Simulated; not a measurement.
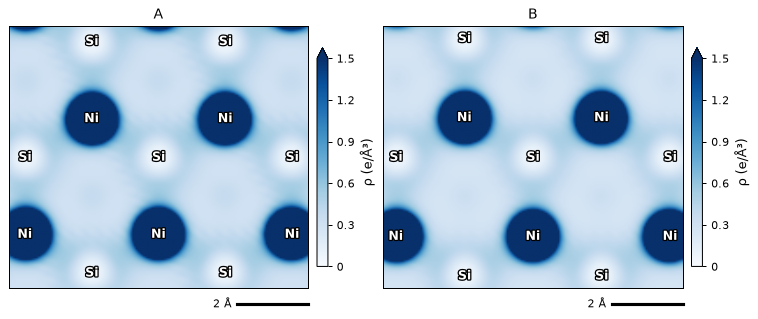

SiNi2. The valence charge density (pseudo) of two cells that differ in size, on the (001) plane of each (indices in the axes of the calculation cell), at one length scale and on one colour scale: B has 10.8 Å³ an atom and A 10.0.

Level of theory: DFT, PBE, plane-wave PAW, default files, scalar-relativistic.

The density is the valence pseudo-density of a PAW calculation; it isn't the true density close to the nuclei.

What changes from the larger cell to the smaller?

Answer. From the larger cell to the smaller, the shortest Si–Ni contact goes from 2.24 to 2.18 Å, and the density at its midpoint from 0.54 to 0.59 e/Å³; the pressure goes from 4.0 to 25 GPa.

Of two timed runs behind this (inputs of 6 atoms), the shorter needed 68 s of wall time and the longer 82 s, on one thread of Intel Xeon 6975P-C (Granite Rapids). The hosts were shared, and the program was a development build.
